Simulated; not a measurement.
Structure of Y:

```
Y
1.0
     4.04447    0.00000    0.00000
     0.00000    4.04447    0.00000
     0.00000    0.00000    4.04447
Y
2
Direct
  0.00000 0.00000 0.00000
  0.50000 0.50000 0.50000
```

It is based on the input geometry of an electronic-structure calculation (not necessarily at equilibrium); the starting structure was generated, so it need not be a known form of this composition.

**Predict radii and indices of the first 5 visible rings (3 % of the strongest or more) for λ = 0.2066 Å and a flat detector at 1130 mm.**

```tsv
ring	radius	2θ (°)	d (Å)	hkl
1	81.8 mm	4.14	2.86	110
2	115.9 mm	5.86	2.02	200
3	142.2 mm	7.17	1.651	211
4	164.6 mm	8.29	1.430	220
5	184.3 mm	9.27	1.279	310
```

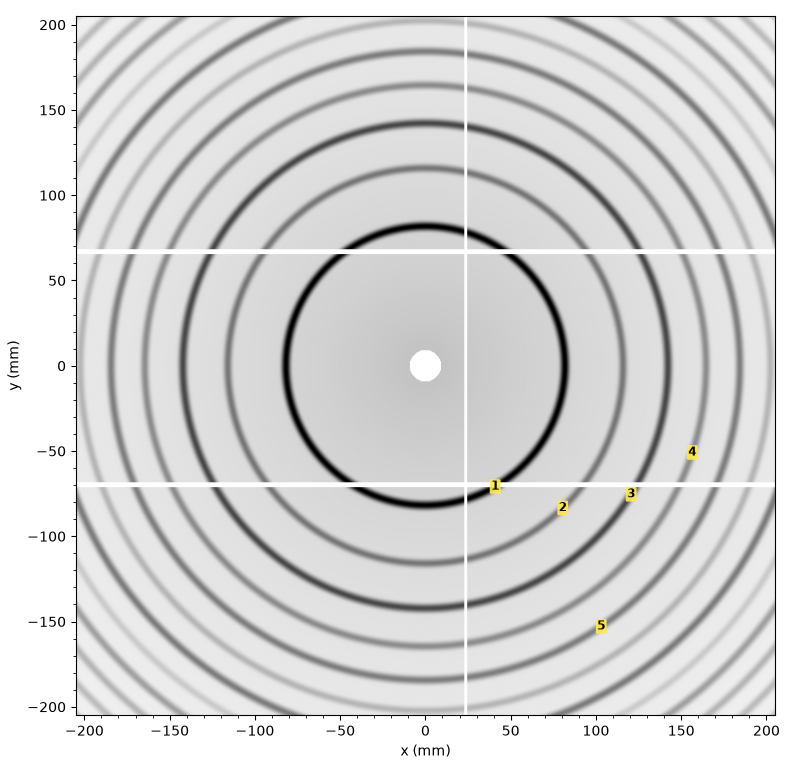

Simulated X-ray powder rings on a flat area detector normal to the beam: λ = 0.2066 Å, sample-to-detector distance 1130 mm, axes in mm from the beam centre, for a fine-grained powder without texture. Kinematic intensities with B = 1.0 Å² for all atoms, without absorption; brightness goes as intensity to the power 0.4, clipped at the top. Reflections closer than the ring width show as one ring. The numbers mark the rings of the table.

Time and hardware: the PBE single point behind this needed 1.4 s (wall time) on 2 threads (processor not recorded). The program was a development build.
